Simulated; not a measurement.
**Run report: AlP, geometry relaxation (part 1 of 2)**

System: AlP (P6₃mc, 4 atoms in the cell).
Method: DFT, PBE, PAW with the program's default frozen-core files, scalar-relativistic, no spin polarisation.

The structure was built on a prototype by a generator; it need not be a known phase. Its volume is 0.77 times that of the source entry. It belongs to a series of runs on one base structure; here: wurtzite relaxed under pressure, PAW files. Figures and captions count atoms from 1; the log counts them from 0 in places.

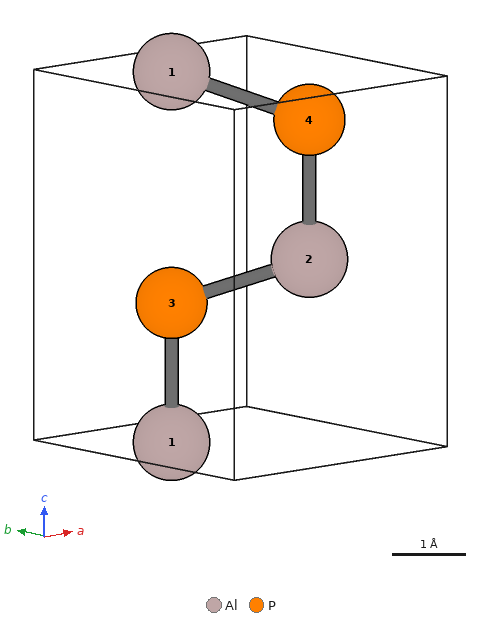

Fig. 1: The starting structure (ball-and-stick view of the cell of the calculation, seen at an oblique angle; atoms are numbered from 1 in the order of the input). Near neighbours in the crystal (not all of them lie inside the picture): Al has 4 P at 2.01 Å; P has 4 Al at 2.01 Å.

The input:
```yaml
crystal:
  lattice:
    - [3.2822319422, 0.0, 0.0]
    - [-1.6411159711, 2.842496243, 0.0]
    - [0.0, 0.0, 5.3500380657]
  atoms:
    - { symbol: Al, position: [0.3333333333, 0.6666666667, 0.0] }
    - { symbol: Al, position: [0.6666666667, 0.3333333333, 0.5] }
    - { symbol: P, position: [0.3333333333, 0.6666666667, 0.376] }
    - { symbol: P, position: [0.6666666667, 0.3333333333, 0.876] }
kpoints:
  mp_grid: { grid: [11, 11, 6] }
scf:
  occupations: { method: fermi_dirac, width: 0.08 }
hamiltonian:
  xc: pbe
  pseudopotentials: { kind: paw }
output:
  forces: true
  stress: true
  eigenvalues: true
  write_density: true
  write_potential: true
  elf: true
  volumetric_format: npy
relax:
  f_tol: 0.005
  max_steps: 40
  cell: { p_target: 76.0, stress_tol: 0.038 }
```

Machine: 1 thread of Arm Neoverse V1, 24 GiB of memory available, shared host.

Launched with:
```bash
dft run input.yaml --threads 1 --pin off --max-ram 3584MiB --backend cpu --events-out ev --progress --plain --runs-dir out
```

What the program printed:
```
Engine: dft, aarch64-unknown-linux-gnu
Pseudopotentials: kind: paw
Pseudopotential: Al, paw, valence charge 3, recommended cutoff 420 eV (normal), Al.paw
Pseudopotential: P, paw, valence charge 5, recommended cutoff 420 eV (normal), P.paw
Functional definition: PBE
  parameter kappa = 0.804
  parameter beta = 0.06672455060314922
  exchange = pbe_x(kappa = kappa, mu = beta*pi^2/3)
  correlation = pbe_c(beta = beta)
Crystal: 4 atoms, lattice volume = 49.914 Å³
Basis set: ecut = 420 eV, 989 PW (Γ), exchange–correlation on 48×48×72 points (8 copies of the dense FFT grid, shifted against one another)
Bands: 12, of which v1, the nominal top of the filled ones, is band 8 counted from 1 (7 counted from 0)
Symmetry: 12 space group operations
Space group: P63mc (ITA 186), of the structure as read, at distance tolerance 3.7e-5 Å
k-points: 64 of 726 (time reversal used)
Non-local potential: Al, projectors of the file, l = 0: 2, l = 1: 2, l = 2: 1
Non-local potential: P, projectors of the file, l = 0: 2, l = 1: 2, l = 2: 2
PAW form: soft (Blöchl's): semilocal exchange-correlation on the pseudo side does not see the compensation charge
PAW one-centre angular grid: Al, 110 points (default); XC on 64 Gauss nodes
PAW one-centre angular grid: P, 110 points (default); XC on 64 Gauss nodes
Initial density: superposition of atomic densities (neutral atoms: chi_scale 0, normalization atom), corrected by the library's trained network
Initial wavefunctions: pseudopotential atomic-orbital guess
Functional: x = pbe(κ = 0.804, μ = 0.2195149727645171), c = pbe(β = 0.06672455060314922)
SCF iter   1: F=—  HF=-2580.777135 eV  |F-HF|=—  |Δ(HF+E_count)|=         —  Δρ=2.32e-3  dr2=2.14e-3  ethr=1.77e-3  ⟨swp⟩=7.0  Hψ=6196  notcnv=0
preconditioner: auto → none  [insulator: Δε(μ)=0.563 eV  Ē_g=10.186 eV  σ=0.080 eV  W_gap=0.94  n_scr=8 (ndim 8)  ℏωp=21.0 eV  f_vac=0.000  D(μ)=0.01/eV (n_scr^D=0)  ε∞_Penn≈5.3]
SCF iter   2: F=—  HF=-2580.776896 eV  |F-HF|=—  |Δ(HF+E_count)|=   2.39e-4  Δρ=9.41e-4  dr2=2.02e-4  ethr=1.34e-5  ⟨swp⟩=2.3  Hψ=1769  notcnv=0
SCF iter   3: F=—  HF=-2580.777032 eV  |F-HF|=—  |Δ(HF+E_count)|=   1.36e-4  Δρ=2.52e-4  dr2=9.64e-6  ethr=1.26e-6  ⟨swp⟩=2.8  Hψ=1314  notcnv=0
SCF iter   4: F=—  HF=-2580.777298 eV  |F-HF|=—  |Δ(HF+E_count)|=   2.66e-4  Δρ=4.91e-5  dr2=4.39e-7  ethr=6.02e-8  ⟨swp⟩=2.1  Hψ=1250  notcnv=0
iter 5 did not close the SCF: its close was put off for the readings that it lacked (scf_convergence_deferred on its scf_iter line)
SCF iter   5: F=-2580.777299 eV  HF=-2580.777299 eV  |F-HF|=1.33e-9  |Δ(HF+E_count)|=   9.30e-7  Δρ=3.89e-6  dr2=5.29e-9  ethr=2.74e-9  ⟨swp⟩=2.0  Hψ=1257  notcnv=0
SCF iter   6: F=-2580.777299 eV  HF=-2580.777299 eV  |F-HF|=2.75e-10  |Δ(HF+E_count)|=   2.39e-9  Δρ=1.10e-6  dr2=3.95e-10  ethr=3.31e-11  ⟨swp⟩=6.4  Hψ=5451  notcnv=0
SCF 1 converged in 6 iterations: F = -2580.777299 eV  dr2 = 3.95e-10
  greatest PAW one-centre occupation: 0.821 electrons in one spin orbital (limit 2), on the P atom at site 3 (counted from 0), in its partial waves of l = 0
relax step   1: F+E_penalty+E_count = -2580.77729928 eV  Δ(F+E_penalty+E_count) = +0.000e0 eV  max|allowed force component| = 3.992e-2 eV/Å  Δτ_max = 0.0000 Å  P = +117.261 GPa  Ω = 49.914 Å³  (6 SCF iters, dr2 threshold 1.00e-7 eV, accepted)
Crystal: 4 atoms, lattice volume = 57.118 Å³
Basis set: ecut = 420 eV, 1099 PW (Γ), exchange–correlation on 48×48×72 points (8 copies of the dense FFT grid, shifted against one another)
Initial density: handed on by an earlier stage of this run
Initial wavefunctions: those handed on with the density
iter 1 solved again at ethr=6.45e-4 eV; its pass at ethr=3.10e-3 eV (dr2=1.03e-1 eV) is discarded
SCF iter   1: F=—  HF=-2584.860258 eV  |F-HF|=—  |Δ(HF+E_count)|=         —  Δρ=1.15e-2  dr2=1.03e-1  ethr=6.45e-4  ⟨swp⟩=1.7  Hψ=6443  notcnv=0
preconditioner: auto → none  [insulator: Δε(μ)=1.023 eV  Ē_g=9.684 eV  σ=0.080 eV  W_gap=1.00  n_scr=8 (ndim 8)  ℏωp=19.7 eV  f_vac=0.000  D(μ)=0.00/eV (n_scr^D=0)  ε∞_Penn≈5.1]
SCF iter   2: F=—  HF=-2584.822966 eV  |F-HF|=—  |Δ(HF+E_count)|=   3.73e-2  Δρ=3.95e-3  dr2=8.22e-3  ethr=6.42e-4  ⟨swp⟩=3.1  Hψ=1539  notcnv=0
SCF iter   3: F=—  HF=-2584.820200 eV  |F-HF|=—  |Δ(HF+E_count)|=   2.77e-3  Δρ=9.73e-4  dr2=3.96e-4  ethr=5.14e-5  ⟨swp⟩=2.0  Hψ=1282  notcnv=0
SCF iter   4: F=—  HF=-2584.820602 eV  |F-HF|=—  |Δ(HF+E_count)|=   4.02e-4  Δρ=1.29e-4  dr2=5.87e-6  ethr=2.47e-6  ⟨swp⟩=2.8  Hψ=1376  notcnv=0
SCF iter   5: F=-2584.820609 eV  HF=-2584.820609 eV  |F-HF|=1.47e-7  |Δ(HF+E_count)|=   7.11e-6  Δρ=1.75e-5  dr2=1.50e-7  ethr=2.50e-9  ⟨swp⟩=12.4  Hψ=6861  notcnv=0
SCF 2 converged in 5 iterations: F = -2584.820609 eV  dr2 = 1.50e-7
  Residual-converged pass: ⟨swp⟩=1.1  Hψ=1028  notcnv=0  max |occ|·‖R‖ = 7.0e-9 eV (tolerance 1.0e-8 eV)  dr2=1.50e-7  dr2_onsite=1.82e-8  max |Δocc| = 5.1e-13
  greatest PAW one-centre occupation: 0.805 electrons in one spin orbital (limit 2), on the P atom at site 2 (counted from 0), in its partial waves of l = 0
relax step   2: F+E_penalty+E_count = -2584.82060931 eV  Δ(F+E_penalty+E_count) = -4.043e0 eV  max|allowed force component| = 7.651e-2 eV/Å  Δτ_max = 0.0016 Å  P = +66.910 GPa  Ω = 57.118 Å³  energy of the carried Pulay correction = -2.885e-3 eV  (5 SCF iters, dr2 threshold 4.00e-7 eV, accepted)
Crystal: 4 atoms, lattice volume = 55.670 Å³
iter 1 solved again at ethr=2.08e-5 eV; its pass at ethr=3.10e-3 eV (dr2=3.32e-3 eV) is discarded
SCF iter   1: F=—  HF=-2584.182958 eV  |F-HF|=—  |Δ(HF+E_count)|=         —  Δρ=2.14e-3  dr2=3.39e-3  ethr=2.08e-5  ⟨swp⟩=2.0  Hψ=6214  notcnv=0
preconditioner: auto → none  [insulator: Δε(μ)=1.001 eV  Ē_g=9.827 eV  σ=0.080 eV  W_gap=1.00  n_scr=8 (ndim 8)  ℏωp=19.9 eV  f_vac=0.000  D(μ)=0.00/eV (n_scr^D=0)  ε∞_Penn≈5.1]
SCF iter   2: F=—  HF=-2584.181547 eV  |F-HF|=—  |Δ(HF+E_count)|=   1.41e-3  Δρ=7.21e-4  dr2=2.60e-4  ethr=2.08e-5  ⟨swp⟩=2.3  Hψ=1296  notcnv=0
SCF iter   3: F=—  HF=-2584.181749 eV  |F-HF|=—  |Δ(HF+E_count)|=   2.02e-4  Δρ=1.70e-4  dr2=1.09e-5  ethr=1.63e-6  ⟨swp⟩=2.3  Hψ=1291  notcnv=0
SCF iter   4: F=-2584.181749 eV  HF=-2584.181748 eV  |F-HF|=1.33e-7  |Δ(HF+E_count)|=   4.22e-7  Δρ=2.41e-5  dr2=1.89e-7  ethr=2.50e-9  ⟨swp⟩=9.0  Hψ=6639  notcnv=0
SCF 3 converged in 4 iterations: F = -2584.181749 eV  dr2 = 1.89e-7
  greatest PAW one-centre occupation: 0.808 electrons in one spin orbital (limit 2), on the P atom at site 3 (counted from 0), in its partial waves of l = 0
relax step   3: F+E_penalty+E_count = -2584.18174852 eV  Δ(F+E_penalty+E_count) = +6.389e-1 eV  max|allowed force component| = 9.858e-2 eV/Å  Δτ_max = 0.0039 Å  P = +75.084 GPa  Ω = 55.670 Å³  energy of the carried Pulay correction = -2.336e-3 eV  (4 SCF iters, dr2 threshold 4.00e-7 eV, accepted)
Crystal: 4 atoms, lattice volume = 55.475 Å³
iter 1 solved again at ethr=1.44e-6 eV; its pass at ethr=3.10e-3 eV (dr2=2.31e-4 eV) is discarded
SCF iter   1: F=—  HF=-2584.092075 eV  |F-HF|=—  |Δ(HF+E_count)|=         —  Δρ=7.49e-4  dr2=3.26e-4  ethr=1.44e-6  ⟨swp⟩=2.5  Hψ=6273  notcnv=0
preconditioner: auto → none  [insulator: Δε(μ)=0.894 eV  Ē_g=9.828 eV  σ=0.080 eV  W_gap=0.99  n_scr=8 (ndim 8)  ℏωp=19.9 eV  f_vac=0.000  D(μ)=0.00/eV (n_scr^D=0)  ε∞_Penn≈5.1]
SCF iter   2: F=—  HF=-2584.092306 eV  |F-HF|=—  |Δ(HF+E_count)|=   2.31e-4  Δρ=3.24e-4  dr2=4.26e-5  ethr=1.44e-6  ⟨swp⟩=2.4  Hψ=1294  notcnv=0
SCF iter   3: F=—  HF=-2584.092304 eV  |F-HF|=—  |Δ(HF+E_count)|=   1.75e-6  Δρ=6.17e-5  dr2=1.05e-6  ethr=2.66e-7  ⟨swp⟩=2.3  Hψ=1287  notcnv=0
SCF iter   4: F=-2584.092305 eV  HF=-2584.092305 eV  |F-HF|=5.33e-10  |Δ(HF+E_count)|=   3.51e-7  Δρ=7.65e-6  dr2=2.45e-8  ethr=2.50e-9  ⟨swp⟩=11.2  Hψ=6339  notcnv=0
SCF 4 converged in 4 iterations: F = -2584.092305 eV  dr2 = 2.45e-8
  greatest PAW one-centre occupation: 0.808 electrons in one spin orbital (limit 2), on the P atom at site 2 (counted from 0), in its partial waves of l = 0
relax step   4: F+E_penalty+E_count = -2584.09230455 eV  Δ(F+E_penalty+E_count) = +8.944e-2 eV  max|allowed force component| = 1.036e-1 eV/Å  Δτ_max = 0.0056 Å  P = +76.197 GPa  Ω = 55.475 Å³  energy of the carried Pulay correction = -2.261e-3 eV  (4 SCF iters, dr2 threshold 4.00e-7 eV, accepted)
Crystal: 4 atoms, lattice volume = 55.205 Å³
iter 1 solved again at ethr=2.64e-5 eV; its pass at ethr=3.10e-3 eV (dr2=4.22e-3 eV) is discarded
SCF iter   1: F=—  HF=-2583.971022 eV  |F-HF|=—  |Δ(HF+E_count)|=         —  Δρ=2.80e-3  dr2=4.34e-3  ethr=2.64e-5  ⟨swp⟩=1.7  Hψ=6474  notcnv=0
preconditioner: auto → none  [insulator: Δε(μ)=0.576 eV  Ē_g=9.826 eV  σ=0.080 eV  W_gap=0.95  n_scr=10 (ndim 8)  ℏωp=20.0 eV  f_vac=0.000  D(μ)=0.01/eV (n_scr^D=0)  ε∞_Penn≈5.1]
SCF iter   2: F=—  HF=-2583.970111 eV  |F-HF|=—  |Δ(HF+E_count)|=   9.11e-4  Δρ=1.25e-3  dr2=6.19e-4  ethr=2.64e-5  ⟨swp⟩=2.1  Hψ=1167  notcnv=0
SCF iter   3: F=—  HF=-2583.970113 eV  |F-HF|=—  |Δ(HF+E_count)|=   2.51e-6  Δρ=2.20e-4  dr2=1.24e-5  ethr=3.87e-6  ⟨swp⟩=2.1  Hψ=1254  notcnv=0
SCF iter   4: F=—  HF=-2583.970395 eV  |F-HF|=—  |Δ(HF+E_count)|=   2.82e-4  Δρ=2.71e-5  dr2=4.73e-7  ethr=7.76e-8  ⟨swp⟩=2.5  Hψ=1304  notcnv=0
SCF iter   5: F=-2583.970395 eV  HF=-2583.970395 eV  |F-HF|=3.76e-9  |Δ(HF+E_count)|=   1.26e-7  Δρ=4.16e-6  dr2=3.84e-9  ethr=2.50e-9  ⟨swp⟩=10.5  Hψ=6164  notcnv=0
SCF 5 converged in 5 iterations: F = -2583.970395 eV  dr2 = 3.84e-9
  greatest PAW one-centre occupation: 0.809 electrons in one spin orbital (limit 2), on the P atom at site 2 (counted from 0), in its partial waves of l = 0
relax step   5: F+E_penalty+E_count = -2583.97039504 eV  Δ(F+E_penalty+E_count) = +1.219e-1 eV  max|allowed force component| = 4.309e-2 eV/Å  Δτ_max = 0.0227 Å  P = +77.269 GPa  Ω = 55.205 Å³  energy of the carried Pulay correction = -2.157e-3 eV  (5 SCF iters, dr2 threshold 4.00e-7 eV, accepted)
Crystal: 4 atoms, lattice volume = 55.388 Å³
Basis set: ecut = 420 eV, 1123 PW (Γ), exchange–correlation on 48×48×72 points (8 copies of the dense FFT grid, shifted against one another)
iter 1 solved again at ethr=1.61e-6 eV; its pass at ethr=3.10e-3 eV (dr2=2.58e-4 eV) is discarded
SCF iter   1: F=—  HF=-2584.058074 eV  |F-HF|=—  |Δ(HF+E_count)|=         —  Δρ=7.82e-4  dr2=3.32e-4  ethr=1.61e-6  ⟨swp⟩=3.0  Hψ=6387  notcnv=0
preconditioner: auto → none  [insulator: Δε(μ)=0.478 eV  Ē_g=9.803 eV  σ=0.080 eV  W_gap=0.90  n_scr=10 (ndim 8)  ℏωp=20.0 eV  f_vac=0.000  D(μ)=0.02/eV (n_scr^D=0)  ε∞_Penn≈5.1]
SCF iter   2: F=—  HF=-2584.058271 eV  |F-HF|=—  |Δ(HF+E_count)|=   1.97e-4  Δρ=3.44e-4  dr2=4.47e-5  ethr=1.61e-6  ⟨swp⟩=2.1  Hψ=1287  notcnv=0
SCF iter   3: F=—  HF=-2584.058269 eV  |F-HF|=—  |Δ(HF+E_count)|=   1.95e-6  Δρ=6.25e-5  dr2=1.10e-6  ethr=2.80e-7  ⟨swp⟩=2.2  Hψ=1274  notcnv=0
SCF iter   4: F=-2584.058270 eV  HF=-2584.058270 eV  |F-HF|=9.71e-9  |Δ(HF+E_count)|=   2.96e-7  Δρ=7.24e-6  dr2=2.70e-8  ethr=2.50e-9  ⟨swp⟩=10.8  Hψ=6151  notcnv=0
SCF 6 converged in 4 iterations: F = -2584.058270 eV  dr2 = 2.70e-8
relax step   6: F+E_penalty+E_count = -2584.05826964 eV  Δ(F+E_penalty+E_count) = -8.787e-2 eV  max|allowed force component| = 1.724e-2 eV/Å  Δτ_max = 0.0059 Å  P = +75.922 GPa  Ω = 55.388 Å³  energy of the carried Pulay correction = -2.228e-3 eV  (4 SCF iters, dr2 threshold 4.00e-7 eV, accepted)
Crystal: 4 atoms, lattice volume = 55.380 Å³
iter 1 solved again at ethr=1.87e-8 eV; its pass at ethr=3.10e-3 eV (dr2=3.00e-6 eV) is discarded
SCF iter   1: F=—  HF=-2584.054099 eV  |F-HF|=—  |Δ(HF+E_count)|=         —  Δρ=8.47e-5  dr2=3.46e-6  ethr=1.87e-8  ⟨swp⟩=3.0  Hψ=5959  notcnv=0
preconditioner: auto → none  [insulator: Δε(μ)=0.487 eV  Ē_g=9.806 eV  σ=0.080 eV  W_gap=0.91  n_scr=10 (ndim 8)  ℏωp=20.0 eV  f_vac=0.000  D(μ)=0.02/eV (n_scr^D=0)  ε∞_Penn≈5.1]
SCF iter   2: F=—  HF=-2584.054376 eV  |F-HF|=—  |Δ(HF+E_count)|=   2.77e-4  Δρ=3.47e-5  dr2=4.03e-7  ethr=1.87e-8  ⟨swp⟩=2.1  Hψ=1247  notcnv=0
SCF iter   3: F=-2584.054376 eV  HF=-2584.054376 eV  |F-HF|=1.23e-9  |Δ(HF+E_count)|=   1.10e-9  Δρ=8.96e-6  dr2=2.32e-8  ethr=2.71e-10  ⟨swp⟩=7.7  Hψ=5686  notcnv=0
SCF 7 converged in 3 iterations: F = -2584.054376 eV  dr2 = 2.32e-8
relax step   7: F+E_penalty+E_count = -2584.05437576 eV  Δ(F+E_penalty+E_count) = +3.894e-3 eV  max|allowed force component| = 1.318e-3 eV/Å  Δτ_max = 0.0007 Å  P = +75.998 GPa  Ω = 55.380 Å³  energy of the carried Pulay correction = -2.225e-3 eV  (3 SCF iters, dr2 threshold 4.34e-8 eV, accepted)
Basis set: ecut = 420 eV, 1123 PW (Γ), exchange–correlation on 48×48×80 points (8 copies of the dense FFT grid, shifted against one another)
Initial wavefunctions: pseudopotential atomic-orbital guess (no wavefunctions were taken with the density)
iter 1 solved again at ethr=3.46e-8 eV; its pass at ethr=3.10e-3 eV (dr2=5.54e-6 eV) is discarded
SCF iter   1: F=—  HF=-2584.059931 eV  |F-HF|=—  |Δ(HF+E_count)|=         —  Δρ=1.96e-4  dr2=2.10e-6  ethr=3.46e-8  ⟨swp⟩=4.5  Hψ=9092  notcnv=0
preconditioner: auto → none  [insulator: Δε(μ)=0.486 eV  Ē_g=9.806 eV  σ=0.080 eV  W_gap=0.91  n_scr=10 (ndim 8)  ℏωp=20.0 eV  f_vac=0.000  D(μ)=0.02/eV (n_scr^D=0)  ε∞_Penn≈5.1]
SCF iter   2: F=—  HF=-2584.059718 eV  |F-HF|=—  |Δ(HF+E_count)|=   2.13e-4  Δρ=1.00e-4  dr2=5.32e-7  ethr=1.31e-8  ⟨swp⟩=2.0  Hψ=1226  notcnv=0
SCF iter   3: F=—  HF=-2584.059724 eV  |F-HF|=—  |Δ(HF+E_count)|=   5.79e-6  Δρ=6.67e-6  dr2=8.66e-9  ethr=3.32e-9  ⟨swp⟩=2.0  Hψ=1291  notcnv=0
SCF iter   4: F=—  HF=-2584.059724 eV  |F-HF|=—  |Δ(HF+E_count)|=   1.64e-8  Δρ=1.18e-6  dr2=2.17e-10  ethr=5.41e-11  ⟨swp⟩=2.0  Hψ=1285  notcnv=0
SCF iter   5: F=-2584.059724 eV  HF=-2584.059724 eV  |F-HF|=2.23e-11  |Δ(HF+E_count)|=  3.96e-10  Δρ=3.16e-7  dr2=1.53e-11  ethr=1.00e-12  ⟨swp⟩=7.8  Hψ=4616  notcnv=0
SCF 8 converged in 5 iterations: F = -2584.059724 eV  dr2 = 1.53e-11
relax step   8: F+E_penalty+E_count = -2584.05972385 eV  Δ(F+E_penalty+E_count) = -5.348e-3 eV  max|allowed force component| = 6.964e-5 eV/Å  Δτ_max = 0.0000 Å  P = +76.157 GPa  Ω = 55.380 Å³  stress off target by 2.59e-1 GPa  SCF on the basis re-selected at this cell (its energy is not comparable with the rows above)  (5 SCF iters)
basis re-selected at this cell: Δ(F+E_penalty+E_count) = -5.348e-3 eV, ΔP = +0.159 GPa vs the last step (what re-selecting the basis moved, of the pressure what is left beyond the Pulay correction that the steps carried, after the strain that the cell walked since its last selection, with what the two solves' SCF thresholds leave and, on support functions, any second-order correction that the steps lacked; it is no measure of the basis error at this ecutwfc). The dense FFT grid was sized anew with the basis: this SCF ran on 24×24×40 points, the steps before it on 24×24×36, so part of this shift can come from that change (see relax.cell in the input reference). This SCF's stress stands 2.59e-1 GPa from its target on what of the cell is left free (relax.cell.stress_tol is 3.80e-2 GPa) and its largest allowed force component is 6.96e-5 eV/Å (relax.f_tol is 5.00e-3 eV/Å): not within both, so this SCF does not close the relaxation
Crystal: 4 atoms, lattice volume = 55.393 Å³
iter 1 solved again at ethr=1.02e-7 eV; its pass at ethr=3.10e-3 eV (dr2=1.63e-5 eV) is discarded
SCF iter   1: F=—  HF=-2584.066320 eV  |F-HF|=—  |Δ(HF+E_count)|=         —  Δρ=2.07e-4  dr2=2.45e-5  ethr=1.02e-7  ⟨swp⟩=3.2  Hψ=6303  notcnv=0
preconditioner: auto → none  [insulator: Δε(μ)=0.465 eV  Ē_g=9.802 eV  σ=0.080 eV  W_gap=0.90  n_scr=10 (ndim 8)  ℏωp=20.0 eV  f_vac=0.000  D(μ)=0.02/eV (n_scr^D=0)  ε∞_Penn≈5.1]
SCF iter   2: F=—  HF=-2584.066082 eV  |F-HF|=—  |Δ(HF+E_count)|=   2.38e-4  Δρ=8.79e-5  dr2=3.15e-6  ethr=1.02e-7  ⟨swp⟩=2.1  Hψ=1276  notcnv=0
SCF iter   3: F=-2584.066082 eV  HF=-2584.066082 eV  |F-HF|=2.21e-8  |Δ(HF+E_count)|=   1.02e-7  Δρ=1.69e-5  dr2=7.34e-8  ethr=1.05e-9  ⟨swp⟩=9.9  Hψ=6863  notcnv=0
SCF 9 converged in 3 iterations: F = -2584.066082 eV  dr2 = 7.34e-8
relax step   9: F+E_penalty+E_count = -2584.06608225 eV  Δ(F+E_penalty+E_count) = -6.358e-3 eV  max|allowed force component| = 2.950e-4 eV/Å  Δτ_max = 0.0015 Å  P = +76.008 GPa  Ω = 55.393 Å³  energy of the carried Pulay correction = -3.751e-6 eV  (3 SCF iters, dr2 threshold 1.68e-7 eV, accepted)
iter 1 solved again at ethr=2.15e-8 eV; its pass at ethr=3.10e-3 eV (dr2=3.44e-6 eV) is discarded
SCF iter   1: F=—  HF=-2584.066320 eV  |F-HF|=—  |Δ(HF+E_count)|=         —  Δρ=1.94e-5  dr2=9.83e-8  ethr=2.15e-8  ⟨swp⟩=4.5  Hψ=9079  notcnv=0
preconditioner: auto → none  [insulator: Δε(μ)=0.464 eV  Ē_g=9.802 eV  σ=0.080 eV  W_gap=0.90  n_scr=10 (ndim 8)  ℏωp=20.0 eV  f_vac=0.000  D(μ)=0.02/eV (n_scr^D=0)  ε∞_Penn≈5.1]
SCF iter   2: F=—  HF=-2584.066088 eV  |F-HF|=—  |Δ(HF+E_count)|=   2.32e-4  Δρ=8.13e-6  dr2=1.73e-8  ethr=6.14e-10  ⟨swp⟩=2.0  Hψ=1285  notcnv=0
SCF iter   3: F=—  HF=-2584.066088 eV  |F-HF|=—  |Δ(HF+E_count)|=   7.83e-9  Δρ=2.26e-6  dr2=1.94e-9  ethr=1.08e-10  ⟨swp⟩=2.3  Hψ=1246  notcnv=0
SCF iter   4: F=—  HF=-2584.066088 eV  |F-HF|=—  |Δ(HF+E_count)|=  2.94e-10  Δρ=5.61e-7  dr2=1.04e-10  ethr=1.21e-11  ⟨swp⟩=2.2  Hψ=1238  notcnv=0
SCF iter   5: F=-2584.066088 eV  HF=-2584.066088 eV  |F-HF|=0.00e0  |Δ(HF+E_count)|=  1.91e-11  Δρ=1.72e-7  dr2=7.82e-12  ethr=1.00e-12  ⟨swp⟩=7.0  Hψ=4366  notcnv=0
SCF 10 converged in 5 iterations: F = -2584.066088 eV  dr2 = 7.82e-12
relax step  10: F+E_penalty+E_count = -2584.06608785 eV  Δ(F+E_penalty+E_count) = -5.609e-6 eV  max|allowed force component| = 3.235e-4 eV/Å  Δτ_max = 0.0000 Å  P = +76.008 GPa  Ω = 55.393 Å³  stress off target by 1.73e-2 GPa  SCF on the basis re-selected at this cell (its energy is not comparable with the rows above)  (5 SCF iters)
```

Run time: the run behind this (4 atoms in its input) took 54 s on one thread of Arm Neoverse V1. The machine was shared, so the time is rough. The program was a development build.
